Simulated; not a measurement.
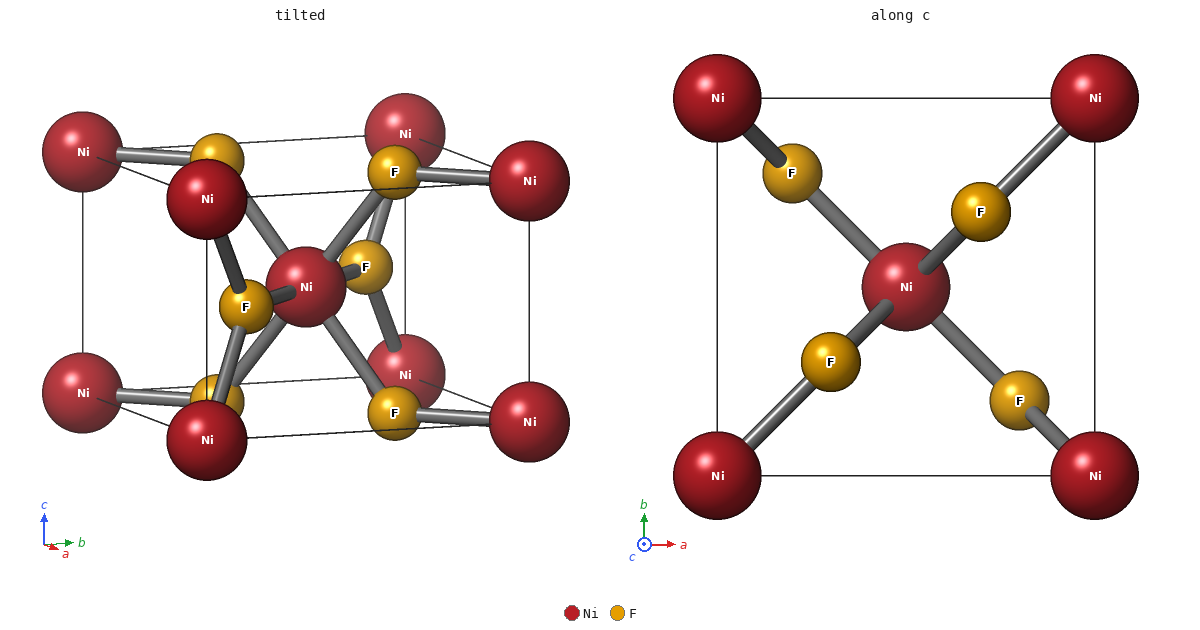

The crystal in a ball-and-stick representation, seen slightly off an axis and along the c axis. One conventional unit cell is framed, with atoms on its boundary repeated. Cell: a = 4.61 Å, b = 4.61 Å, c = 3.25 Å, α = 90.00°, β = 90.00°, γ = 90.00°.

Origin: a generated cell, made by putting these elements into a known structure type (the compound may or may not exist in this form); unrelaxed. It was run through an electronic-structure code as a DFT input.

### Describe the arrangement of the atoms.

The formula is NiF₂. Space group P4_2/mnm (No. 136), lattice primitive tetragonal. Its structure type: rutile. The cell has 6 atoms, namely 2 Ni, 4 F. The coordination shell of Ni holds six F in a distorted octahedral arrangement at about 2.0 to 2.1 Å. F is linked to three Ni at about 2.0 to 2.1 Å. The bonds build a three-dimensional framework.

Theory: DFT, PAW plane waves, PBE0. Numerical settings: wavefunction cutoff 420 eV, the zone sampled with 4×4×6 points, Fermi-Dirac smearing of 0.1 eV, collinear spins.

### Which atoms carry magnetic moments in this run, and how do they order?

The state reached is antiferromagnetic. Sizes: Ni 1.8 μB; net moment 0.0 μB in the run's cell of 6 atoms.

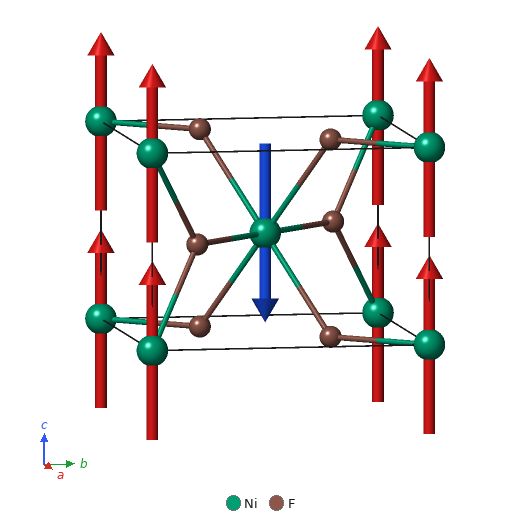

Site moments above 0.25 μB as arrows, small induced ones on non-metal atoms left out (red along the largest or up, blue against, purple across). The run's cell of 6 atoms is drawn.

### Classify it as metallic or gapped, with the value.

An insulator at this level, with a gap of 6.81 eV on the k-mesh.

### What are the atomic charges by Bader's partition?

Ni +1.52 e; F -0.76 e.

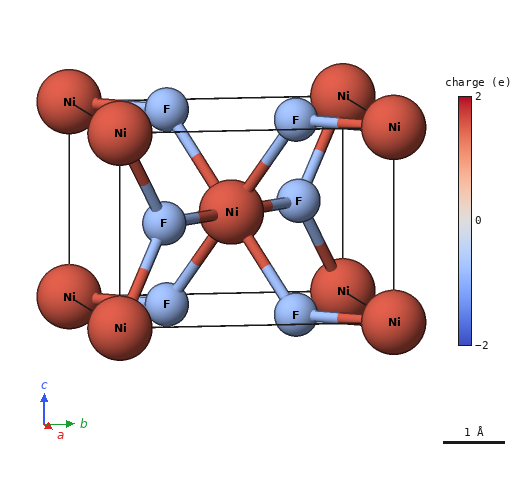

The atoms coloured by those charges. The run's cell of 6 atoms is drawn.

### Can this geometry be taken as optimised?

No. The largest force is 0.35 eV/Å, on F. The pressure is -3.8 GPa, so the cell would contract. The stress isn't hydrostatic: its largest component is 9.5 GPa in size.

Cost: the run behind this (6 atoms in its input) took 2.9 min of wall time on 2 threads (processor not recorded). The command was `dft run input.yaml --threads 2 --pin off --max-ram 5120MiB --backend cpu --events-out ev --progress --plain --runs-dir out`. The program was a development build.
